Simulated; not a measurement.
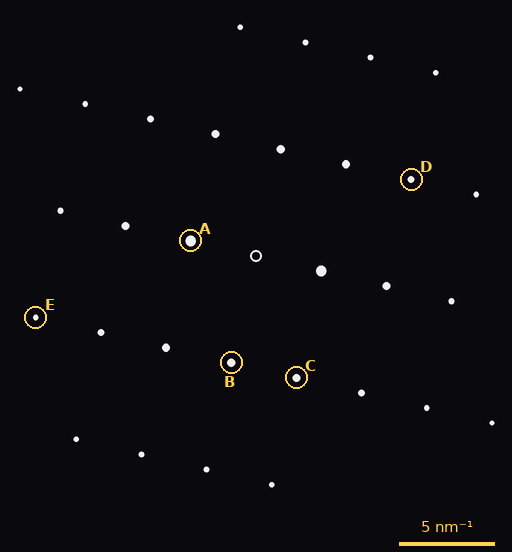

Simulated selected-area electron diffraction pattern (200 kV, kinematic approximation, thin crystal, B = 0.3 Å² for all atoms). The zone axis points towards the electron source and the pattern is seen from the source side.

Bi, space group P6_3/mmc (No. 194), a = 3.46 Å, c = 5.67 Å (hexagonal axes). Structure: the geometry relaxed with DFT, LDA (PW92), plane waves (420 eV) with PAW, scalar-relativistic; the starting structure was generated, so it need not be a known form of this composition.

```
Bi
1.0
     3.45923    0.00000    0.00000
    -1.72961    2.99578    0.00000
     0.00000    0.00000    5.66991
Bi
2
Direct
  0.33333 0.66667 0.25000
  0.66667 0.33333 0.75000
```

Spot A is indexed 0 0 -2 and spot B -1 2 0.

Give hkl for C, D, E.

Answer. C = −A + B = -1 2 2 (d = 1.477 Å). D = −2A − B = 1 -2 4 (d = 1.096 Å). E = 3A + B = -1 2 -6 (d = 0.829 Å).

Which zone axis is this?

Answer. The cross product of A and B is parallel to [210]; every spot obeys hu + kv + lw = 0.

What are the spacings of A and B and the angle between them?

Answer. d(A) = 2.835 Å, d(B) = 1.730 Å, and the angle is 90.0°.

The run behind this (2 atoms in its input) took 6.4 s (wall time) on 2 threads of Arm Neoverse V2. The host was shared, and the program was a development build.
